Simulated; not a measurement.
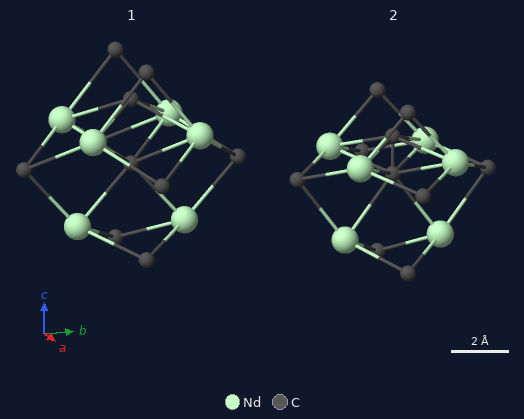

Two geometries of crystalline Nd₂C₃ (a generated structure, set up in Pmm2) (coarse preliminary run), drawn at one scale. One is the start of a relaxation, the other its converged end. The picture is a ball-and-stick view of the atoms within 4.2 Å of the atom that moves most (axes of the cell of the calculation), seen slightly off an axis.

Computed with DFT PBE, scalar-relativistic, plane waves, PAW; 4f electrons in the core of a trivalent norm-conserving potential. Settings: plane-wave cutoff 660 eV; k-point mesh 4 × 4 × 4; occupations gaussian; smearing width 0.1 eV; no spin polarisation; cell and atoms relaxed; force threshold 0.04 eV/Å; at most 70 steps.

Q: Which geometry has the lower energy?

A: Structure 2 is the relaxed one. The largest move relative to the cell is that of a C atom, 0.40 Å along +c. By element the largest moves are C 0.40 Å, Nd 0.03 Å. The drawn cell changes as follows: a 3.877 → 3.805 Å (−1.8 %), b 3.933 → 3.499 Å (−11.0 %), c 6.780 → 5.810 Å (−14.3 %); the volume changes by −25.2 %. Near-neighbour distances that change, for instance: C–C 2.320 → 1.356 Å, C–Nd 3.110 → 2.598 Å, Nd–Nd 3.856 → 3.407 Å, Nd–Nd 3.933 → 3.499 Å. New near contacts form, among them: C–C (2.32 → 1.36 Å). Bond angles that change, for instance: Nd–C–Nd 130.2° → 149.9°, Nd–C–Nd 138.8° → 151.3°, Nd–C–Nd 79.1° → 90.6°. The space group stays Pmm2 (No. 25). After 9 accepted moves (11 points after the start) the energy has fallen by 4.669 eV per cell of the calculation. Largest force component: 1.4 eV/Å at the start, 0.029 eV/Å at the end. The pressure goes from −20.84 to −0.05 GPa. The line search rejected the trial step at point 4 of the run, counted from 0. The SCF was repeated once at an unchanged geometry on a basis and grid sized afresh for the cell, which shifted the energy by 1.1 meV per cell of the calculation at most.

Limits of the set-up: the k-point mesh may be coarse for a cell with partly filled bands.

Cost: the PBE cell relaxation behind this (5 atoms in its input) took 2.4 min of wall time on one thread of Arm Neoverse V1, with a peak memory of 0.39 GiB. The command was `dft run input.yaml --threads 1 --pin off --max-ram 2560MiB --backend cpu --events-out ev --progress --plain --runs-dir out`. The host was shared, and the program was a development build.
